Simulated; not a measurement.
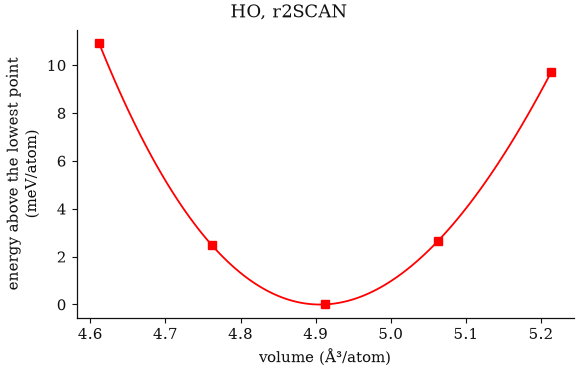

The picture above shows the energy above the lowest point against volume for HO, space group Fm-3m (No. 225) (one of a set of cubic test structures, which need not be the stable phase).

Method: equation of state of a cubic crystal from periodic Kohn-Sham density functional theory without spin, third-order Birch-Murnaghan fit to the free energies; pressure of the converged LAPW basis (development build). Level: r2SCAN.

- structure type: rock salt
- atoms in cell: 2
- space group number: 225
- lattice centring: face-centred primitive
- k mesh: 17×17×17
- occupation method: Fermi–Dirac
- occupation width: 0.1 eV
- datasets: all-electron LAPW
- density tolerance: 1e−09 eV
- bands: 9
- dirac inner shells: no
- nucleus: point
- search for lower states: default

From this curve and the settings, what does the calculation give for the pressure at the same points?

The pressure falls from 12.5 GPa at volume 4.6117 Å³/atom to −9.6 GPa at 5.2132 Å³/atom, and changes sign near 4.91 Å³/atom.

| volume (Å³/atom) | pressure (GPa) |
| --- | --- |
| 4.6117 | 12.5 |
| 4.7620 | 5.6 |
| 4.9124 | −0.2 |
| 5.0628 | −5.3 |
| 5.2132 | −9.6 |

Note: cubic model structure, not the ambient form.
